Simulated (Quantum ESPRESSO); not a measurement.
## Single-point calculation of CoO (part 1 of 2)

- system: CoO (P-6m2, 2 atoms in the cell)
- method: Kohn-Sham DFT of a periodic cell, LDA, DFT+U, SSSP 1.3 efficiency PBE, spin-polarised (Quantum ESPRESSO 7.5)

The structure was built on a prototype by a generator; it need not be a known phase.

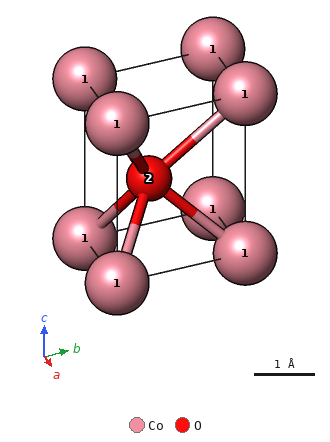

Figure 1. The structure (ball-and-stick view of the cell of the calculation, seen slightly off an axis; atoms are numbered from 1 in the order of the input). Near neighbours in the crystal (not all of them lie inside the picture): Co has 6 O at 2.16 Å; O has 6 Co at 2.16 Å.

Input file:
```
&CONTROL
  calculation = 'scf'
  prefix = 'pwscf'
  outdir = './tmp'
  pseudo_dir = './pseudo'
  tprnfor = .true.
  tstress = .true.
  disk_io = 'low'
/
&SYSTEM
  ibrav = 0
  A = 2.85629923
  nat = 2
  ntyp = 2
  ecutwfc = 55
  ecutrho = 440
  nbnd = 21
  input_dft = 'pz'
  occupations = 'smearing'
  smearing = 'fd'
  degauss = 0.00367493
  nspin = 2
  starting_magnetization(1) = 0.1176
  starting_magnetization(2) = 0
/
&ELECTRONS
  conv_thr = 4d-10
  electron_maxstep = 120
  mixing_beta = 0.3
/
ATOMIC_SPECIES
Co    58.9332 Co_pbe_v1.2.uspp.F.UPF
O     15.9990 O.pbe-n-kjpaw_psl.0.1.UPF
CELL_PARAMETERS alat
   1.0000000000    0.0000000000    0.0000000000
  -0.4999999982    0.8660254024    0.0000000000
   0.0000000000    0.0000000000    0.9759504539
ATOMIC_POSITIONS alat
Co     0.0000000000    0.0000000000    0.0000000000
O      0.5000000006    0.2886751341    0.4879752270
K_POINTS automatic
11 11 10 0 0 0
HUBBARD {ortho-atomic}
U Co-3d 3.0
```

File pp_density.in:
```
&INPUTPP
  prefix = 'pwscf'
  outdir = './tmp'
  filplot = 'density.dat'
  plot_num = 0
/
&PLOT
  nfile = 1
  filepp(1) = 'density.dat'
  iflag = 3
  output_format = 6
  fileout = 'density.cube'
/
```

File pp_potential.in:
```
&INPUTPP
  prefix = 'pwscf'
  outdir = './tmp'
  filplot = 'potential.dat'
  plot_num = 11
/
&PLOT
  nfile = 1
  filepp(1) = 'potential.dat'
  iflag = 3
  output_format = 6
  fileout = 'potential.cube'
/
```

File pp_spin.in:
```
&INPUTPP
  prefix = 'pwscf'
  outdir = './tmp'
  filplot = 'spin.dat'
  plot_num = 6
/
&PLOT
  nfile = 1
  filepp(1) = 'spin.dat'
  iflag = 3
  output_format = 6
  fileout = 'spin.cube'
/
```

Launch command:
```bash
OMP_NUM_THREADS=1 pw.x -in pw.in > pw.out
OMP_NUM_THREADS=1 pp.x -in pp_density.in > pp_density.out
OMP_NUM_THREADS=1 pp.x -in pp_potential.in > pp_potential.out
OMP_NUM_THREADS=1 pp.x -in pp_spin.in > pp_spin.out
```

Output:
```
This program is part of the open-source Quantum ESPRESSO suite
     for quantum simulation of materials; please cite
         "P. Giannozzi et al., J. Phys.:Condens. Matter 21 395502 (2009);
         "P. Giannozzi et al., J. Phys.:Condens. Matter 29 465901 (2017);
         "P. Giannozzi et al., J. Chem. Phys. 152 154105 (2020);
          URL
     in publications or presentations arising from this work. More details at

     file O.pbe-n-kjpaw_psl.0.1.UPF: wavefunction(s)  2P renormalized

     IMPORTANT: XC functional enforced from input :
     Exchange-correlation= PZ
                           (   1   1   0   0   0   0   0)
     Any further DFT definition will be discarded
     Please, verify this is what you really want

     Message from routine setup:
     using ibrav=0 with symmetry is DISCOURAGED, use correct ibrav instead

     G-vector sticks info
     --------------------
     sticks:   dense  smooth     PW     G-vecs:    dense   smooth      PW
     Sum         877     439    139                20639     7339    1305

     Using Slab Decomposition

     bravais-lattice index     =            0
     lattice parameter (alat)  =       5.3976  a.u.
     unit-cell volume          =     132.9126 (a.u.)^3
     number of atoms/cell      =            2
     number of atomic types    =            2
     number of electrons       =        23.00
     number of Kohn-Sham states=           21
     kinetic-energy cutoff     =      55.0000  Ry
     charge density cutoff     =     440.0000  Ry
     scf convergence threshold =      4.0E-10
     mixing beta               =       0.3000
     number of iterations used =            8  plain     mixing
     Exchange-correlation= PZ
                           (   1   1   0   0   0   0   0)
     Hubbard projectors: ortho-atomic
     Hubbard parameters of DFT+U (Dudarev formulation) in eV:
     U(Co-3d) =  3.0000

     Internal variables: lda_plus_u =T, lda_plus_u_kind = 0

     Internal variables: orbital_resolved =F, hub_pot_fix =F, apply_U = F

     celldm(1)=   5.397623  celldm(2)=   0.000000  celldm(3)=   0.000000
     celldm(4)=   0.000000  celldm(5)=   0.000000  celldm(6)=   0.000000

     crystal axes: (cart. coord. in units of alat)
               a(1) = (   1.000000   0.000000   0.000000 )
               a(2) = (  -0.500000   0.866025   0.000000 )
               a(3) = (   0.000000   0.000000   0.975950 )

     reciprocal axes: (cart. coord. in units 2 pi/alat)
               b(1) = (  1.000000  0.577350 -0.000000 )
               b(2) = (  0.000000  1.154701  0.000000 )
               b(3) = (  0.000000 -0.000000  1.024642 )

     PseudoPot. # 1 for Co read from file:
     Co_pbe_v1.2.uspp.F.UPF
     Pseudo is Ultrasoft + core correction, Zval = 17.0
     Generated by new atomic code, or converted to UPF format
     Using radial grid of  863 points,  6 beta functions with:
                l(1) =   0
                l(2) =   0
                l(3) =   1
                l(4) =   1
                l(5) =   2
                l(6) =   2
     Q(r) pseudized with  8 coefficients,  rinner =    1.200   1.200   1.200
                                                       1.200   1.200

     PseudoPot. # 2 for O  read from file:
     O.pbe-n-kjpaw_psl.0.1.UPF
     Pseudo is Projector augmented-wave + core cor, Zval =  6.0
     Generated using "atomic" code by A. Dal Corso  v.5.0.99 svn rev. 10869
     Shape of augmentation charge: BESSEL
     Using radial grid of 1095 points,  4 beta functions with:
                l(1) =   0
                l(2) =   0
                l(3) =   1
                l(4) =   1
     Q(r) pseudized with 0 coefficients

     atomic species   valence    mass     pseudopotential
     Co               17.00    58.93320     Co( 1.00)
     O                 6.00    15.99900     O ( 1.00)

     Starting magnetic structure
     atomic species   magnetization
     Co              0.118
     O               0.000

     12 Sym. Ops. (no inversion) found

   Cartesian axes

     site n.     atom                  positions (alat units)
         1        Co     tau(   1) = (   0.0000000   0.0000000   0.0000000  )
         2        O      tau(   2) = (   0.5000000   0.2886751   0.4879752  )

     number of k points=    96  Fermi-Dirac smearing, width (Ry)=  0.0037
                       cart. coord. in units 2pi/alat
        k(    1) = (   0.0000000   0.0000000   0.0000000), wk =   0.0008264
        k(    2) = (   0.0000000   0.0000000   0.1024642), wk =   0.0016529
        k(    3) = (   0.0000000   0.0000000   0.2049284), wk =   0.0016529
        k(    4) = (   0.0000000   0.0000000   0.3073927), wk =   0.0016529
        k(    5) = (   0.0000000   0.0000000   0.4098569), wk =   0.0016529
        k(    6) = (   0.0000000   0.0000000  -0.5123211), wk =   0.0008264
        k(    7) = (   0.0000000   0.1049728   0.0000000), wk =   0.0049587
        k(    8) = (   0.0000000   0.1049728   0.1024642), wk =   0.0099174
        k(    9) = (   0.0000000   0.1049728   0.2049284), wk =   0.0099174
        k(   10) = (   0.0000000   0.1049728   0.3073927), wk =   0.0099174
        k(   11) = (   0.0000000   0.1049728   0.4098569), wk =   0.0099174
        k(   12) = (   0.0000000   0.1049728  -0.5123211), wk =   0.0049587
        k(   13) = (   0.0000000   0.2099456   0.0000000), wk =   0.0049587
        k(   14) = (   0.0000000   0.2099456   0.1024642), wk =   0.0099174
        k(   15) = (   0.0000000   0.2099456   0.2049284), wk =   0.0099174
        k(   16) = (   0.0000000   0.2099456   0.3073927), wk =   0.0099174
        k(   17) = (   0.0000000   0.2099456   0.4098569), wk =   0.0099174
        k(   18) = (   0.0000000   0.2099456  -0.5123211), wk =   0.0049587
        k(   19) = (   0.0000000   0.3149183   0.0000000), wk =   0.0049587
        k(   20) = (   0.0000000   0.3149183   0.1024642), wk =   0.0099174
        k(   21) = (   0.0000000   0.3149183   0.2049284), wk =   0.0099174
        k(   22) = (   0.0000000   0.3149183   0.3073927), wk =   0.0099174
        k(   23) = (   0.0000000   0.3149183   0.4098569), wk =   0.0099174
        k(   24) = (   0.0000000   0.3149183  -0.5123211), wk =   0.0049587
        k(   25) = (   0.0000000   0.4198911   0.0000000), wk =   0.0049587
        k(   26) = (   0.0000000   0.4198911   0.1024642), wk =   0.0099174
        k(   27) = (   0.0000000   0.4198911   0.2049284), wk =   0.0099174
        k(   28) = (   0.0000000   0.4198911   0.3073927), wk =   0.0099174
        k(   29) = (   0.0000000   0.4198911   0.4098569), wk =   0.0099174
        k(   30) = (   0.0000000   0.4198911  -0.5123211), wk =   0.0049587
        k(   31) = (   0.0000000   0.5248639   0.0000000), wk =   0.0049587
        k(   32) = (   0.0000000   0.5248639   0.1024642), wk =   0.0099174
        k(   33) = (   0.0000000   0.5248639   0.2049284), wk =   0.0099174
        k(   34) = (   0.0000000   0.5248639   0.3073927), wk =   0.0099174
        k(   35) = (   0.0000000   0.5248639   0.4098569), wk =   0.0099174
        k(   36) = (   0.0000000   0.5248639  -0.5123211), wk =   0.0049587
        k(   37) = (   0.0909091   0.1574592   0.0000000), wk =   0.0049587
        k(   38) = (   0.0909091   0.1574592   0.1024642), wk =   0.0099174
        k(   39) = (   0.0909091   0.1574592   0.2049284), wk =   0.0099174
        k(   40) = (   0.0909091   0.1574592   0.3073927), wk =   0.0099174
        k(   41) = (   0.0909091   0.1574592   0.4098569), wk =   0.0099174
        k(   42) = (   0.0909091   0.1574592  -0.5123211), wk =   0.0049587
        k(   43) = (   0.0909091   0.2624319   0.0000000), wk =   0.0099174
        k(   44) = (   0.0909091   0.2624319   0.1024642), wk =   0.0198347
        k(   45) = (   0.0909091   0.2624319   0.2049284), wk =   0.0198347
        k(   46) = (   0.0909091   0.2624319   0.3073927), wk =   0.0198347
        k(   47) = (   0.0909091   0.2624319   0.4098569), wk =   0.0198347
        k(   48) = (   0.0909091   0.2624319  -0.5123211), wk =   0.0099174
        k(   49) = (   0.0909091   0.3674047   0.0000000), wk =   0.0099174
        k(   50) = (   0.0909091   0.3674047   0.1024642), wk =   0.0198347
        k(   51) = (   0.0909091   0.3674047   0.2049284), wk =   0.0198347
        k(   52) = (   0.0909091   0.3674047   0.3073927), wk =   0.0198347
        k(   53) = (   0.0909091   0.3674047   0.4098569), wk =   0.0198347
        k(   54) = (   0.0909091   0.3674047  -0.5123211), wk =   0.0099174
        k(   55) = (   0.0909091   0.4723775   0.0000000), wk =   0.0099174
        k(   56) = (   0.0909091   0.4723775   0.1024642), wk =   0.0198347
        k(   57) = (   0.0909091   0.4723775   0.2049284), wk =   0.0198347
        k(   58) = (   0.0909091   0.4723775   0.3073927), wk =   0.0198347
        k(   59) = (   0.0909091   0.4723775   0.4098569), wk =   0.0198347
        k(   60) = (   0.0909091   0.4723775  -0.5123211), wk =   0.0099174
        k(   61) = (   0.0909091   0.5773503   0.0000000), wk =   0.0049587
        k(   62) = (   0.0909091   0.5773503   0.1024642), wk =   0.0099174
        k(   63) = (   0.0909091   0.5773503   0.2049284), wk =   0.0099174
        k(   64) = (   0.0909091   0.5773503   0.3073927), wk =   0.0099174
        k(   65) = (   0.0909091   0.5773503   0.4098569), wk =   0.0099174
        k(   66) = (   0.0909091   0.5773503  -0.5123211), wk =   0.0049587
        k(   67) = (   0.1818182   0.3149183   0.0000000), wk =   0.0049587
        k(   68) = (   0.1818182   0.3149183   0.1024642), wk =   0.0099174
        k(   69) = (   0.1818182   0.3149183   0.2049284), wk =   0.0099174
        k(   70) = (   0.1818182   0.3149183   0.3073927), wk =   0.0099174
        k(   71) = (   0.1818182   0.3149183   0.4098569), wk =   0.0099174
        k(   72) = (   0.1818182   0.3149183  -0.5123211), wk =   0.0049587
        k(   73) = (   0.1818182   0.4198911   0.0000000), wk =   0.0099174
        k(   74) = (   0.1818182   0.4198911   0.1024642), wk =   0.0198347
        k(   75) = (   0.1818182   0.4198911   0.2049284), wk =   0.0198347
        k(   76) = (   0.1818182   0.4198911   0.3073927), wk =   0.0198347
        k(   77) = (   0.1818182   0.4198911   0.4098569), wk =   0.0198347
        k(   78) = (   0.1818182   0.4198911  -0.5123211), wk =   0.0099174
        k(   79) = (   0.1818182   0.5248639   0.0000000), wk =   0.0099174
        k(   80) = (   0.1818182   0.5248639   0.1024642), wk =   0.0198347
        k(   81) = (   0.1818182   0.5248639   0.2049284), wk =   0.0198347
        k(   82) = (   0.1818182   0.5248639   0.3073927), wk =   0.0198347
        k(   83) = (   0.1818182   0.5248639   0.4098569), wk =   0.0198347
        k(   84) = (   0.1818182   0.5248639  -0.5123211), wk =   0.0099174
        k(   85) = (   0.2727273   0.4723775   0.0000000), wk =   0.0049587
        k(   86) = (   0.2727273   0.4723775   0.1024642), wk =   0.0099174
        k(   87) = (   0.2727273   0.4723775   0.2049284), wk =   0.0099174
        k(   88) = (   0.2727273   0.4723775   0.3073927), wk =   0.0099174
        k(   89) = (   0.2727273   0.4723775   0.4098569), wk =   0.0099174
        k(   90) = (   0.2727273   0.4723775  -0.5123211), wk =   0.0049587
        k(   91) = (   0.2727273   0.5773503   0.0000000), wk =   0.0049587
        k(   92) = (   0.2727273   0.5773503   0.1024642), wk =   0.0099174
        k(   93) = (   0.2727273   0.5773503   0.2049284), wk =   0.0099174
        k(   94) = (   0.2727273   0.5773503   0.3073927), wk =   0.0099174
        k(   95) = (   0.2727273   0.5773503   0.4098569), wk =   0.0099174
        k(   96) = (   0.2727273   0.5773503  -0.5123211), wk =   0.0049587

     Dense  grid:    20639 G-vectors     FFT dimensions: (  40,  40,  36)

     Smooth grid:     7339 G-vectors     FFT dimensions: (  25,  25,  25)

     Check: negative core charge=   -0.000026
     Generating pointlists ...
     new r_m :   0.3118 (alat units)  1.6831 (a.u.) for type    1
     new r_m :   0.3118 (alat units)  1.6831 (a.u.) for type    2

     Initial potential from superposition of free atoms

     starting charge      22.0000, renormalised to      23.0000

     STARTING HUBBARD OCCUPATIONS:

     =================== HUBBARD OCCUPATIONS ===================
     ------------------------ ATOM    1 ------------------------
     Tr[ns(  1)] (up, down, total) =   5.00000  2.00000  7.00000
     Atomic magnetic moment for atom   1 =   3.00000
     SPIN  1
     eigenvalues:
       1.000  1.000  1.000  1.000  1.000
     eigenvectors (columns):
       1.000  0.000  0.000  0.000  0.000
       0.000  1.000  0.000  0.000  0.000
       0.000  0.000  1.000  0.000  0.000
       0.000  0.000  0.000  1.000  0.000
       0.000  0.000  0.000  0.000  1.000
     occupation matrix ns (before diag.):
       1.000  0.000  0.000  0.000  0.000
       0.000  1.000  0.000  0.000  0.000
       0.000  0.000  1.000  0.000  0.000
       0.000  0.000  0.000  1.000  0.000
       0.000  0.000  0.000  0.000  1.000
     SPIN  2
     eigenvalues:
       0.400  0.400  0.400  0.400  0.400
     eigenvectors (columns):
       1.000  0.000  0.000  0.000  0.000
       0.000  1.000  0.000  0.000  0.000
       0.000  0.000  1.000  0.000  0.000
       0.000  0.000  0.000  1.000  0.000
       0.000  0.000  0.000  0.000  1.000
     occupation matrix ns (before diag.):
       0.400  0.000  0.000  0.000  0.000
       0.000  0.400  0.000  0.000  0.000
       0.000  0.000  0.400  0.000  0.000
       0.000  0.000  0.000  0.400  0.000
       0.000  0.000  0.000  0.000  0.400

     Number of occupied Hubbard levels =    7.0000

     Atomic wfc used for Hubbard projectors are orthogonalized

     Starting wfcs are   17 randomized atomic wfcs +    4 random wfcs

     Self-consistent Calculation

     iteration #  1     ecut=    55.00 Ry     beta= 0.30
     Davidson diagonalization with overlap
     ethr =  1.00E-02,  avg # of iterations =  5.2
```

Cost: the LDA+U single point behind this (2 atoms in its input) needed 56 s of wall time on one thread of Arm Neoverse V2. The host was shared with other jobs, which can slow a run.
